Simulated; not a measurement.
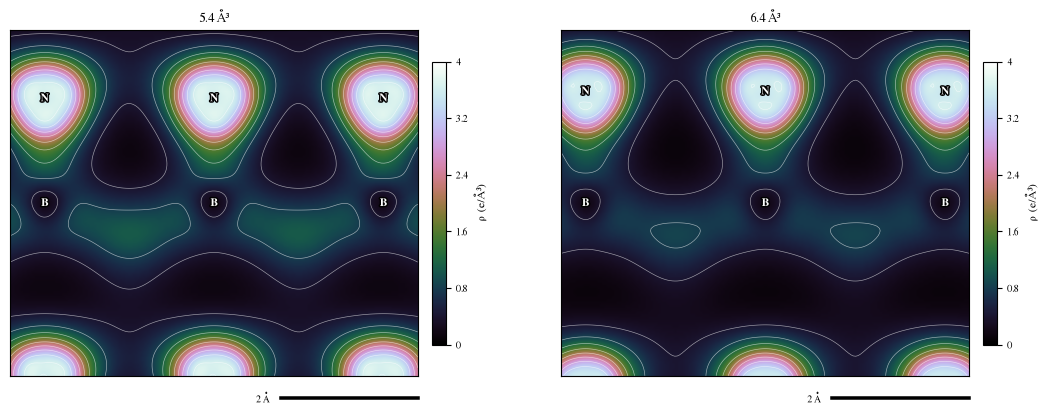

BN. The valence charge density (pseudo) of cells scaled evenly to different volumes (given per atom above each panel), on the (010) plane of each (indices in the axes of the cell below), at one length scale and on one colour scale.

Started from the wurtzite prototype, which need not be the ambient phase.

Computed with DFT, r2SCAN, plane waves, PAW.

The largest cell:

```cif
data_structure
_symmetry_space_group_name_H-M 'P 1'
_symmetry_Int_Tables_number 1
_cell_length_a 2.6203
_cell_length_b 2.6203
_cell_length_c 4.3340
_cell_angle_alpha 90.000
_cell_angle_beta 90.000
_cell_angle_gamma 120.000
_cell_volume 25.77
loop_
_atom_site_label
_atom_site_type_symbol
_atom_site_fract_x
_atom_site_fract_y
_atom_site_fract_z
_atom_site_occupancy
B1 B 0.33333 0.66667 0.99981 1
B2 B 0.66667 0.33333 0.49981 1
N1 N 0.33333 0.66667 0.37519 1
N2 N 0.66667 0.33333 0.87519 1
```

| volume (Å³/atom) | B–N contact in the plane (Å) | ρ at its midpoint (e/Å³) | pressure (GPa) | gap on the mesh (eV) | 
| --- | --- | --- | --- | --- |
| 5.38 | 1.526 | 1.565 | 42.2 | 5.57 | 
| 6.07 | 1.593 | ? | ? | ? | 
| 6.44 | 1.627 | 1.277 | −29.5 | 5.90 | 

What values belong in the row with question marks?

Answer. Over the known rows ln ρ falls by 2.01 per Å of B–N distance (the line through the two), which gives 1.367 e/Å³ at 1.593 Å; the calculation gives 1.367 e/Å³. For the pressure, a straight line in volume between the neighbouring rows gives −4.5 GPa; the calculation gives −11.1, lower because pressure rises ever faster on compression. For the gap on the mesh, a straight line in volume between the neighbouring rows gives 5.78 eV; the calculation gives 5.80.

Cost: 3 timed runs behind this (r2SCAN single point; inputs of 4 atoms) took 2.4 to 2.6 s of wall time each, on 2 threads of AMD EPYC 7R13 (Zen 3). Launch command: `dft run input.yaml --threads 2 --pin off --max-ram 29491MiB --backend cpu --events-out ev --progress --plain --runs-dir out`. The hosts were shared with other jobs. The program was a development build.
